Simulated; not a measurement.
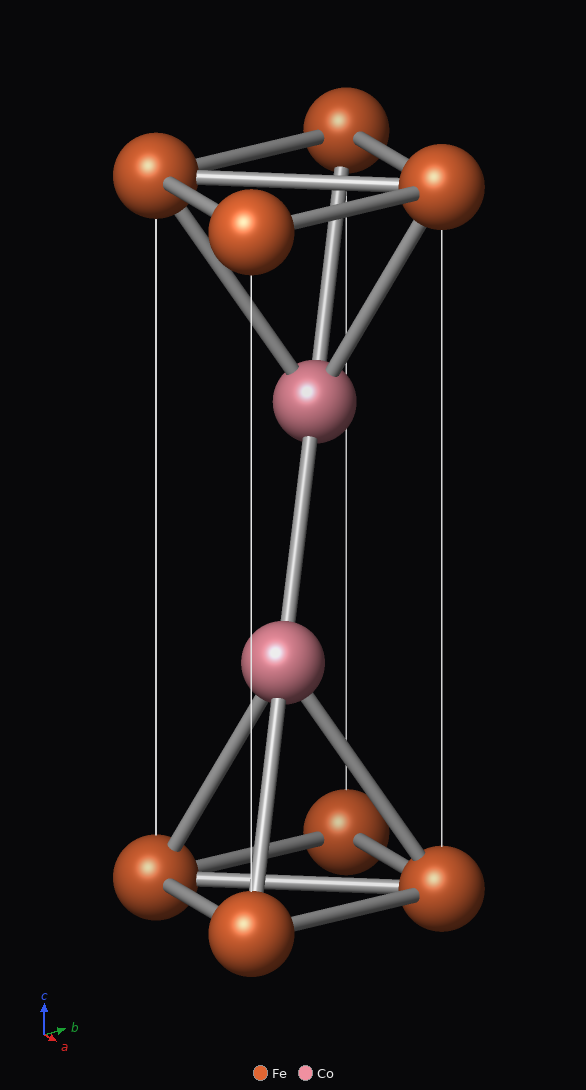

The image is a ball-and-stick drawing of a crystal, viewed slightly off an axis. The conventional unit cell is drawn as a box. Cell: a = 2.51 Å, b = 2.51 Å, c = 6.18 Å, α = 90.00°, β = 90.00°, γ = 120.00°.

Its origin is a structure type filled with these elements by a generator (whether the compound takes this form wasn't checked). Earlier steps of the study, as a rule a relaxation of our own, may have changed the cell and positions, so they can lie some per cent off the listed ones. The program was used for an electronic-structure calculation on it.

Describe the crystal.

Its composition is FeCo2. Space group P-3m1 (No. 164), lattice primitive hexagonal. Cell content 1 Fe, 2 Co; Z = 1. Around each Fe lie six Fe and six Co in a cuboctahedral arrangement (about 2.5 Å to Fe, 2.5 Å to Co). Each Co has nine Co and three Fe in a cuboctahedral arrangement (about 2.5 Å to Co, 2.5 Å to Fe). The bonds build a three-dimensional framework.

The numbers come from DFT PBE, scalar-relativistic, plane waves, PAW, using E_cut = 420 eV, k-points on a 24×24×8 grid, Gaussian smearing of 0.1 eV, collinear spins.

Which atoms carry magnetic moments in this run, and how do they order?

The state reached is ferromagnetic. Sizes: Fe 2.5 μB and Co 1.8 μB; net moment 5.8 μB in the run's cell of 3 atoms.

What is the electronic character?

No gap: in this calculation bands cross the Fermi level.

What net charge does each kind of atom have (Bader)?

Fe +0.09 e; Co -0.05 e.

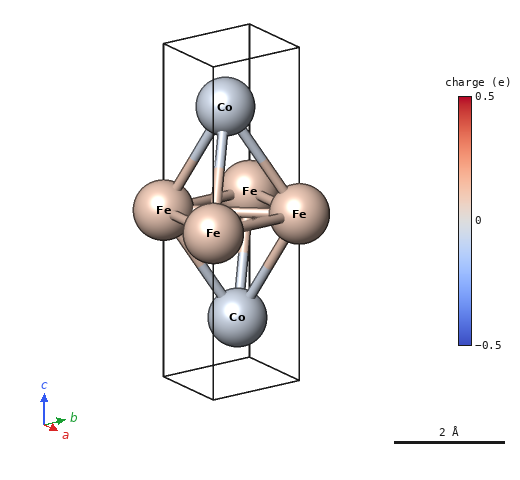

The atoms coloured by those charges. The run's cell of 3 atoms is drawn, so axes and origin can differ from the first picture.

Does this geometry sit at a stationary point of the energy?

Yes. All forces vanish to within 0.01 eV/Å. The pressure is 0.0 GPa, close to zero.

Time and hardware: the run behind this (3 atoms in its input, 2 SCF iterations) took 68 s on one thread of Intel Xeon 6975P-C (Granite Rapids), with a peak memory of 0.96 GiB. The command was `dft run input.yaml --threads 1 --pin off --max-ram 3072MiB --backend cpu --events-out ev --progress --plain --runs-dir out`. The host was shared, and the program was a development build.
